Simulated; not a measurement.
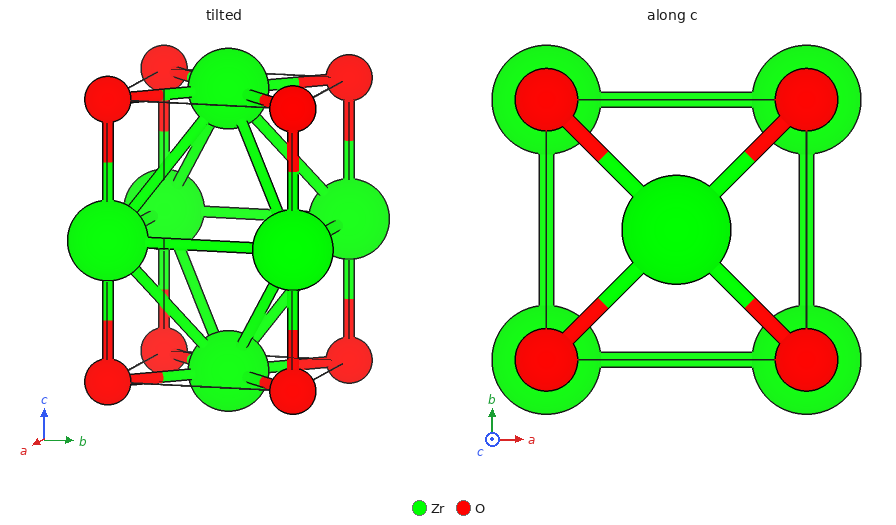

The image is a ball-and-stick drawing of a crystal, viewed slightly off an axis and along the c axis. The frame is the conventional unit cell; atoms at its boundary are shown with their periodic copies. Cell: a = 3.18 Å, b = 3.18 Å, c = 4.71 Å, α = 90.00°, β = 90.00°, γ = 90.00°.

Its origin is a random cell made by a generator, so it need not be a real form of the compound. Earlier steps of the study, as a rule a relaxation of our own, may have changed the cell and positions, so they can lie some per cent off the listed ones. It went into a calculation with the program.

> In words:

The solid is Zr₂O. Its lattice is primitive tetragonal, its space group P4/mmm (No. 123). The cell comprises 1 formula unit: 2 Zr, 1 O. Neighbours within bonding distance: Zr 14 to 16 (mean 15.0) and O 6.

Method used: DFT r2SCAN, scalar-relativistic, plane waves, PAW. It ran with a cutoff energy of 500 eV, a 14×14×10 grid in reciprocal space, Gaussian smearing of 0.1 eV, no spin polarisation.

> Metal or not?

No gap: in this calculation bands cross the Fermi level.

> How are the electrons shared out in a Bader analysis?

Zr +0.49 to +1.06 e; O -1.55 e.

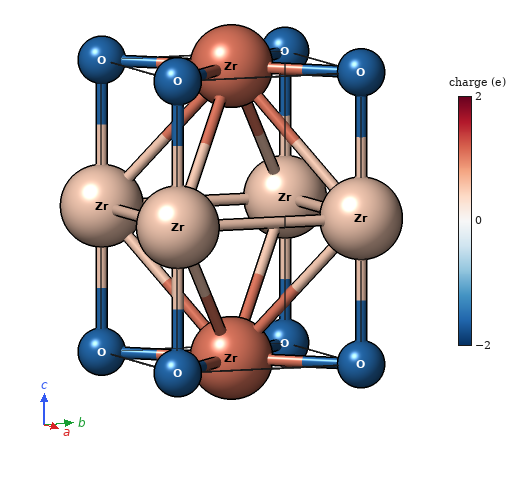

The atoms coloured by those charges. The run's cell of 3 atoms is drawn.

> Is the structure relaxed at this level of theory?

No. All forces vanish to within 0.01 eV/Å. The pressure is -1.0 GPa, so the cell would contract.

Timing: the r2SCAN single point behind this (3 atoms in its input) needed 50 s of wall time on one thread of Intel Xeon Platinum 8488C (Sapphire Rapids), with a peak memory of 0.67 GiB. Command: `dft run input.yaml --threads 1 --pin off --max-ram 2560MiB --backend cpu --events-out ev --progress --plain --runs-dir out`. The host was shared, so the time is rough. The program was a development build.
